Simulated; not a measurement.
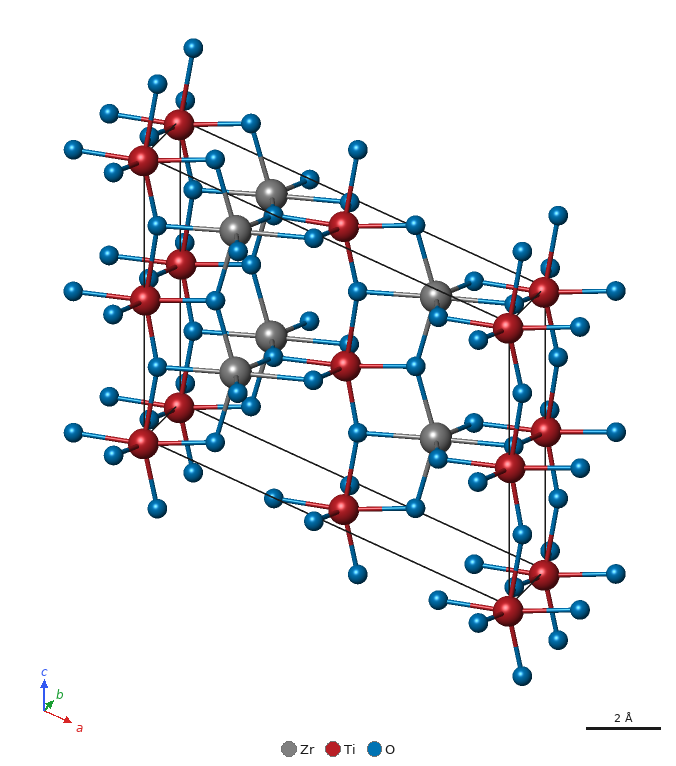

View slightly off an axis, drawn as a ball-and-stick model. Lines trace the edges of the conventional unit cell. Some atoms of the next cells are drawn as well.

ZrTiO$_{4}$, space group Cc (No. 9), a = 10.941 Å, b = 3.948 Å, c = 7.908 Å, α = 90.00°, β = 111.59°, γ = 90.00°. The structure was taken from a structure type filled with these elements by a generator (whether the compound takes this form wasn't checked). Earlier steps of the study, as a rule a relaxation of our own, may have changed the cell and positions, so they can lie some per cent off the listed ones. A calculation with the program used it as input.

This one geometry was computed with an electronic-structure code (DFT, plane waves, PAW) at three levels of theory: r2SCAN, PBE and PBE+U (U_eff = 4.00 eV on Ti d).

> Which level gives the highest pressure at this volume, and what does that say about its equilibrium volume?

Highest: PBE+U (U_eff = 4.00 eV on Ti d) (1.3 GPa), which points to the largest equilibrium volume. Lowest, with the smallest volume: r2SCAN (-3.6 GPa). Levels within 0.5 GPa of each other can't be told apart.

> How does the band gap change with the level of theory?

PBE: a gap of 2.71 eV, indirect; PBE+U (U_eff = 4.00 eV on Ti d): a gap of 3.07 eV, indirect; r2SCAN: a gap of 3.08 eV, indirect.

> Collect the results in a table.

| level | cutoff (eV) | k-mesh of the run's cell | gap (eV) | pressure (GPa) |
| --- | --- | --- | --- | --- |
| r2SCAN | 500 | 6×6×4 | 3.08 | -3.6 |
| PBE | 420 | 6×6×4 | 2.71 | 0.0 |
| PBE+U (U_eff = 4.00 eV on Ti d) | 420 | 6×6×4 | 3.07 | 1.3 |

Gaps are taken on the k-mesh, the band path or extra points of each run.

Wall time of the runs with 12 atoms in the input: PBE+U single point, 45 s; PBE single point, 49 s; r2SCAN single point, 59 s. They ran on 4 threads of Intel Xeon 6975P-C (Granite Rapids). Launch command: `dft run input.yaml --threads 4 --pin off --max-ram 8192MiB --backend cpu --events-out ev --progress --plain --runs-dir out`. This isn't a like-for-like benchmark. The hosts were shared, so the times are rough. The program was a development build.
